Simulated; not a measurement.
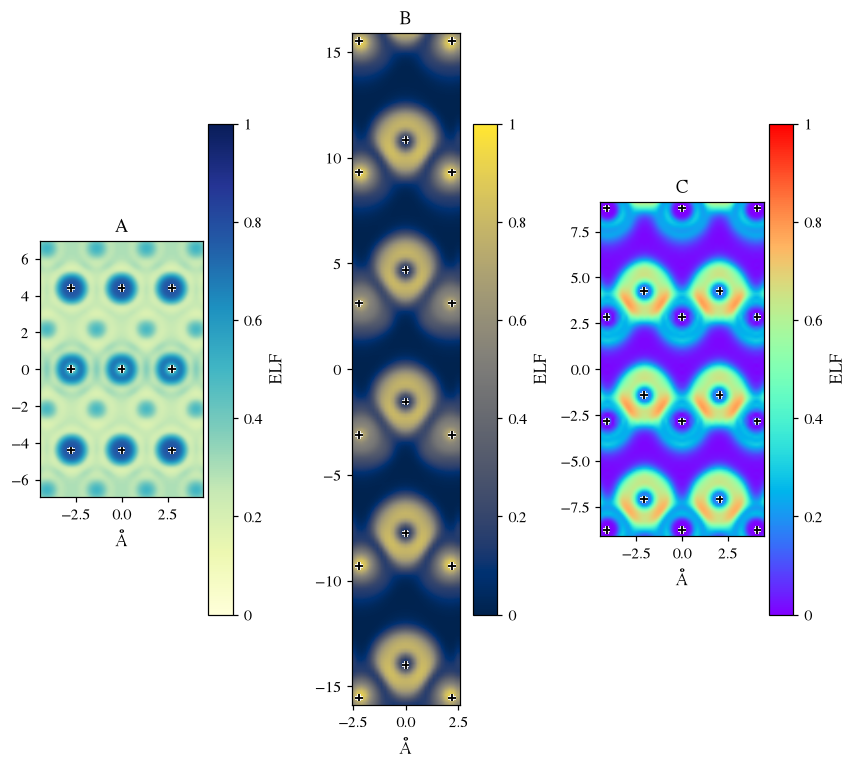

The ELF of 3 systems, each on a plane through atoms (crosses mark nuclei in the plane).

All numbers below come from an electronic-structure code, DFT PBE, scalar-relativistic, plane waves, PAW.

System 1: InGa₅As₆, the (100) plane of the conventional cell. Space group P-4m2; a structure generated by program, which may or may not match a known phase.

```cif
data_structure
_symmetry_space_group_name_H-M 'P 1'
_symmetry_Int_Tables_number 1
_cell_length_a 4.1098
_cell_length_b 4.1098
_cell_length_c 17.5117
_cell_angle_alpha 90.000
_cell_angle_beta 90.000
_cell_angle_gamma 90.000
_cell_volume 295.78
loop_
_atom_site_label
_atom_site_type_symbol
_atom_site_fract_x
_atom_site_fract_y
_atom_site_fract_z
_atom_site_occupancy
In1 In 0.50000 0.50000 0.50000 1
Ga1 Ga 0.00000 0.00000 0.00000 1
Ga2 Ga 0.50000 0.50000 0.16245 1
Ga3 Ga 0.00000 0.00000 0.32499 1
Ga4 Ga 0.00000 0.00000 0.67501 1
Ga5 Ga 0.50000 0.50000 0.83755 1
As1 As 0.50000 0.00000 0.24366 1
As2 As 0.00000 0.50000 0.40556 1
As3 As 0.50000 0.00000 0.59444 1
As4 As 0.00000 0.50000 0.75634 1
As5 As 0.50000 0.00000 0.91879 1
As6 As 0.00000 0.50000 0.08121 1
```

System 2: IrRh₂, the (100) plane of the conventional cell. Space group P6₃/mmc; a structure generated by program, which may or may not match a known phase; computed without spin polarisation.

```xyz
6
Lattice="2.7319 0.0000 0.0000 -1.3659 2.3659 0.0000 0.0000 0.0000 13.2235" Properties=species:S:1:pos:R:3 pbc="T T T"
Ir    0.0000    1.5773    3.3059
Ir    1.3660    0.7886    9.9176
Rh    0.0000    1.5773   12.1122
Rh    0.0000    1.5773    7.7231
Rh    1.3660    0.7886    1.1113
Rh    1.3660    0.7886    5.5005
```

System 3: Cd₃Hg₂Se₅, the (100) plane of the conventional cell. Space group I-4m2; a structure generated by program, which may or may not match a known phase.

```
CELL_PARAMETERS angstrom
4.40319 0.00000 0.00000
0.00000 4.40319 0.00000
0.00000 0.00000 31.05752
ATOMIC_POSITIONS crystal
Cd 0.00000 0.00000 0.00000
Cd 0.50000 0.50000 0.50000
Cd 0.00000 0.00000 0.20044
Cd 0.50000 0.50000 0.70044
Cd 0.50000 0.50000 0.29956
Cd 0.00000 0.00000 0.79956
Hg 0.50000 0.50000 0.10023
Hg 0.00000 0.00000 0.60023
Hg 0.00000 0.00000 0.39977
Hg 0.50000 0.50000 0.89977
Se 0.00000 0.50000 0.04945
Se 0.50000 0.00000 0.54945
Se 0.50000 0.00000 0.15100
Se 0.00000 0.50000 0.65100
Se 0.00000 0.50000 0.25000
Se 0.50000 0.00000 0.75000
Se 0.50000 0.00000 0.34900
Se 0.00000 0.50000 0.84900
Se 0.00000 0.50000 0.45055
Se 0.50000 0.00000 0.95055
```

> Which map belongs to which system?

Panel A is system 2, IrRh₂: the plane holds Ir and Rh. Rh–Rh (2.73 Å): the ELF is about 0.25 at the midpoint; no localised pair shows between them. Panel B is system 3, Cd₃Hg₂Se₅: the plane holds Cd, Hg and Se. Cd–Se (2.68 Å): the ELF is about 0.40 at the midpoint and 0.15 at its lowest between the atoms. Panel C is system 1, InGa₅As₆: the plane holds In, Ga and As. Ga–As (2.50 Å): the ELF peaks at about 0.80 between the atoms.

Wall times: PBE cell relaxation (2 runs, 6 to 12 atoms), 15 to 87 s each; PBE single point (10 atoms), 10 min. They ran on 4 threads of Arm Neoverse V2. Launch command: `dft run input.yaml --threads 4 --pin off --max-ram 8192MiB --backend cpu --events-out ev --progress --plain --runs-dir out`. Each time covers all that its run computed. The hosts were shared, so the times are rough. The program was a development build.
